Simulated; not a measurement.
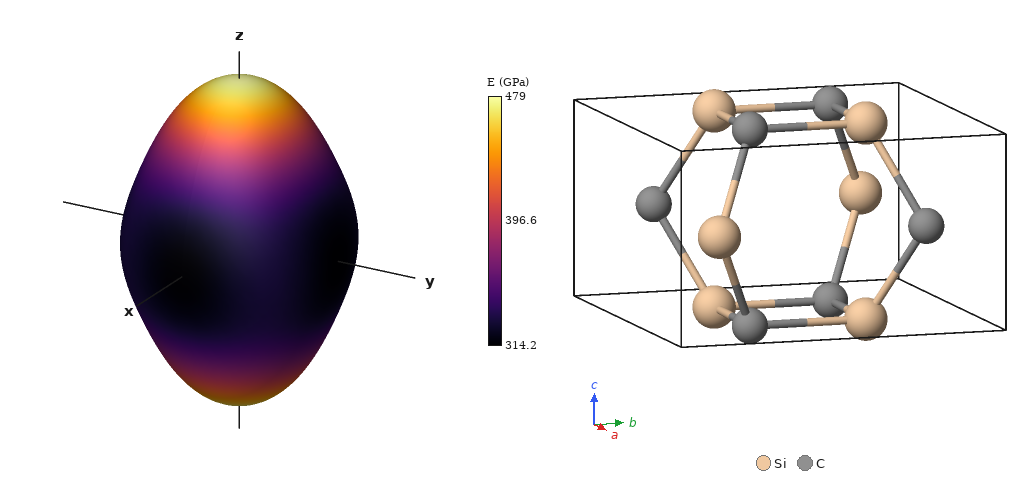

Caption: Young's modulus as a surface whose radius and colour give its value in each direction for SiC, space group P4_2/mnm (No. 136) (cell built by us, not taken from a database). The cell is drawn beside the plot.

Over all directions E runs from 314 to 479 GPa, a ratio of 1.52. E is 314 GPa along x, 314 GPa along y and 479 GPa along z, and 343 GPa along the body diagonal x + y + z. The Hill averages are K = 199 GPa and G = 146 GPa, Poisson's ratio 0.20; K/G = 1.36.

Method: elastic stress-strain coefficients at zero temperature from small strains of the given cell, Voigt order xx yy zz yz xz xy, Cartesian axes of the cell vectors; plane waves with PAW datasets, Γ-centred k mesh. Level: PBE, no spin polarisation.

- wave cutoff: 420 eV
- k mesh: 6×6×10
- occupations: fixed
- ions: relaxed
- strain amplitude: 0.002

The given structure:
```yaml
crystal:
  lattice:
    - [5.32317, 0.00000, 0.00000]
    - [0.00000, 5.32317, 0.00000]
    - [0.00000, 0.00000, 3.09282]
  atoms:
    - { symbol: Si, position: [0.67560, 0.67560, 0.00000] }
    - { symbol: Si, position: [0.82440, 0.17560, 0.50000] }
    - { symbol: Si, position: [0.32440, 0.32440, 0.00000] }
    - { symbol: Si, position: [0.17560, 0.82440, 0.50000] }
    - { symbol: C, position: [0.81543, 0.81543, 0.50000] }
    - { symbol: C, position: [0.68457, 0.31543, 0.00000] }
    - { symbol: C, position: [0.18457, 0.18457, 0.50000] }
    - { symbol: C, position: [0.31543, 0.68457, 0.00000] }
```

Cost: the PBE elastic-constant run behind this (8 atoms in its input) took 7.1 min of wall time on one thread of Arm Neoverse V2, with a peak memory of 0.55 GiB. Command: `dft run input.yaml --threads 1 --pin off --max-ram 2560MiB --backend cpu --events-out ev --progress --plain --runs-dir out`. The host was shared with other jobs. The program was a development build.
